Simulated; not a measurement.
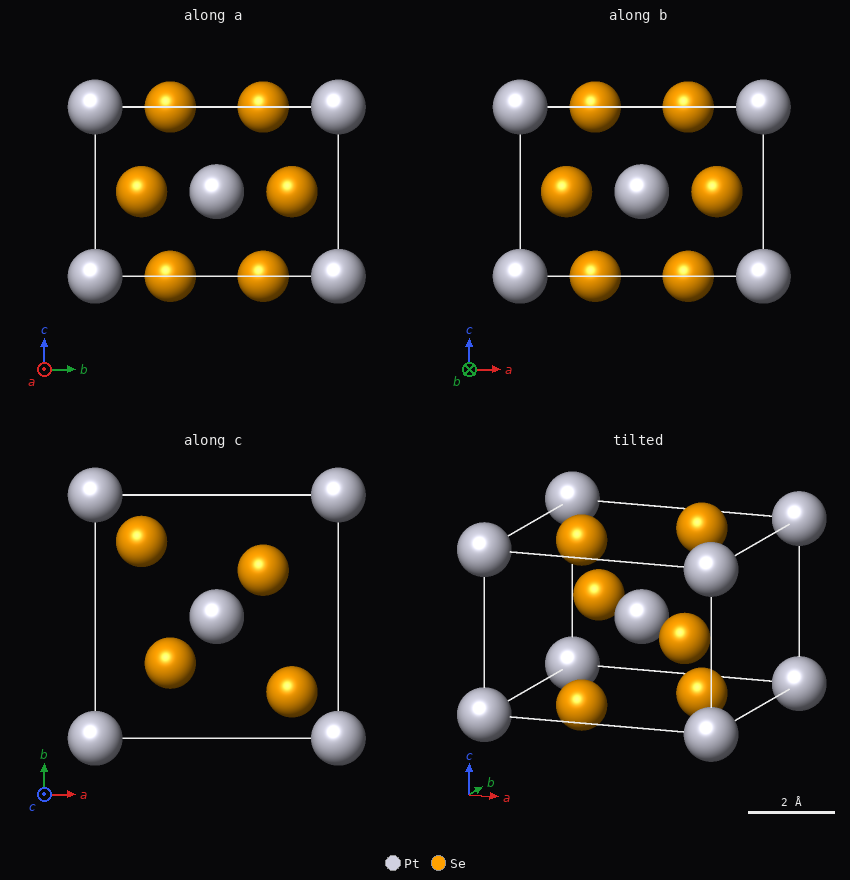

A spheres-only picture of a crystal structure, seen along the a axis, along the b axis, along the c axis and slightly off an axis. Thin lines show the conventional unit cell, with boundary atoms drawn in all their periodic places.

Lattice parameters: a = 5.713 Å, b = 5.713 Å, c = 3.976 Å, α = 90.00°, β = 90.00°, γ = 90.00°. Put a along x and b in the xy plane.

Give the structure in the form of a POSCAR file, with free fractional coordinates to two decimals.

```
Pt Se
1.0
     5.713    0.000    0.000
     0.000    5.713    0.000
     0.000    0.000    3.976
Pt Se
2 4
Direct
  0.00 0.00 0.00
  0.50 0.50 0.50
  0.31 0.31 0.00
  0.19 0.81 0.50
  0.81 0.19 0.50
  0.69 0.69 0.00
```

Origin of the cell: a structure type filled with these elements by a generator (whether the compound takes this form wasn't checked). Earlier steps of the study, as a rule a relaxation of our own, may have changed the cell and positions, so they can lie some per cent off the listed ones. It was run through an electronic-structure code as a DFT input.

Time and hardware: the r2SCAN+rVV10 single point behind this (6 atoms in its input) took 44 s of wall time on 2 threads of Arm Neoverse V1, with a peak memory of 0.95 GiB. The host was shared with other jobs. The program was a development build.
